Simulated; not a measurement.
**MoBr$_{3}$: density, localisation and related maps**

```
Mo Br
1.0
     7.54714    0.00000    0.00000
    -3.77357    6.53601    0.00000
     0.00000    0.00000    6.16106
Mo Br
2 6
Direct
  0.00000 0.00000 0.00000
  0.00000 0.00000 0.50000
  0.72301 0.00000 0.75000
  0.27699 0.27699 0.75000
  0.00000 0.72301 0.75000
  0.72301 0.72301 0.25000
  0.27699 0.00000 0.25000
  0.00000 0.27699 0.25000
```

Space group P6₃/mcm; a generated structure, not necessarily the stable one; spin-polarised.

Computed with DFT PBE, scalar-relativistic, plane waves, PAW.

Core electrons are frozen (PAW), and the valence fields are smoothed inside the atomic spheres.

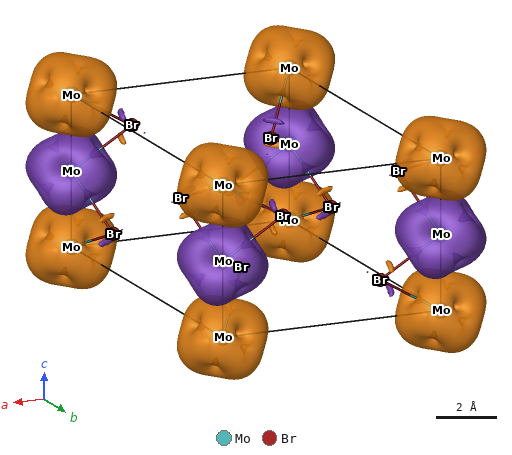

Figure 1. Isosurfaces of the spin density at +0.03 (orange) and −0.03 e/Å³ (purple), seen at an oblique angle. Sticks mark near contacts.

Describe the spin distribution.

The spin density sits on Mo: +1.8 μB and −1.8 μB in one cell of 8 atoms: antiferromagnetic in this solution, which needn't be the ground state, with every nearest magnetic neighbour opposed. The cell of the calculation (8 atoms) carries 0.0 μB of net spin moment.

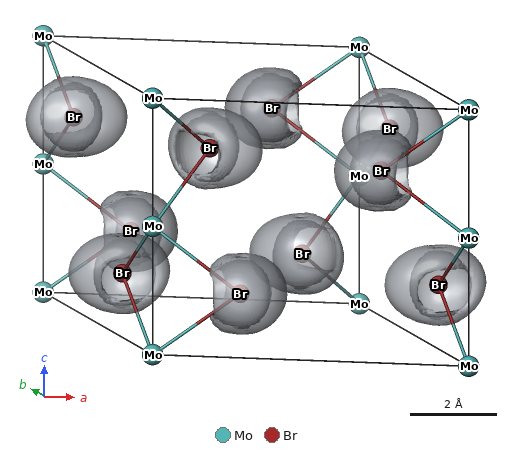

Figure 2. Isosurface of the ELF at 0.85 (grey), seen slightly off an axis. Only the valence region is drawn (cores and ρ < 0.01 e/Å³ removed). Sticks mark near contacts.

Identify the bonds, lone pairs and shells in this picture.

The surface consists of six regions wrapped around Br (the valence shell of each), counted in one cell of 8 atoms. Any copies at cell faces, edges or corners count once. Profiles from the grid: Mo–Br (2.60 Å): the ELF is about 0.40 at the midpoint.

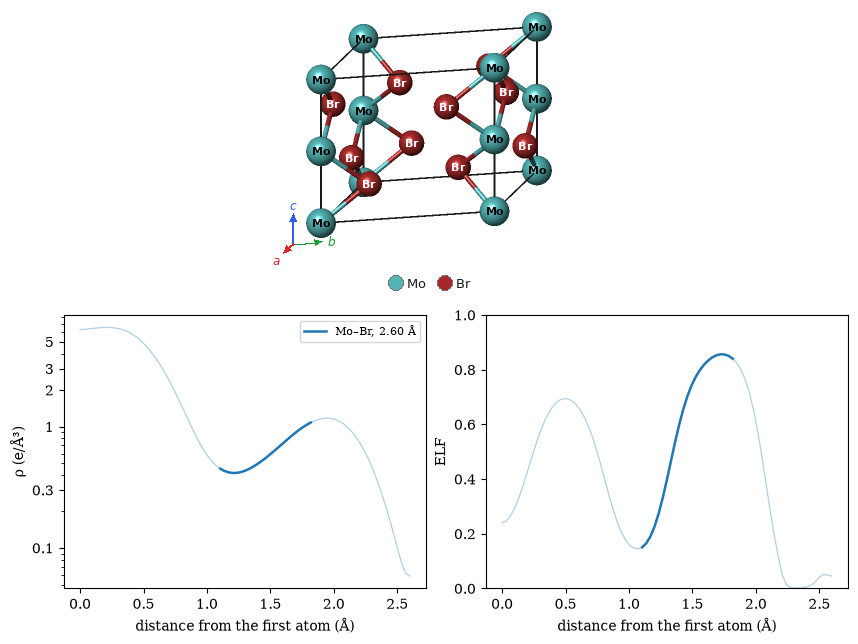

Figure 3. Valence electron density and electron localisation function along straight lines between neighbouring atoms. Thin, pale parts lie inside the atomic spheres. The structure is drawn too.

What can be read from the curves?

Mo–Br (2.60 Å): the density is about 0.43 e/Å³ at the midpoint; the ELF is about 0.40 at the midpoint.

Does the calculation give a band gap?

It is gapped, with a Kohn–Sham gap of 1.1 eV on the k-point mesh, an upper bound to the gap of this method.

Run time: a run of the PBE cell relaxation behind this (8 atoms in its input) needed 92 s of wall time on one thread of AMD EPYC 9R45 (Zen 5), with a peak memory of 1 GiB. The command was `dft run input.yaml --threads 1 --pin off --max-ram 2560MiB --backend cpu --events-out ev --progress --plain --runs-dir out`. The host was shared, so the time is rough. The program was a development build.
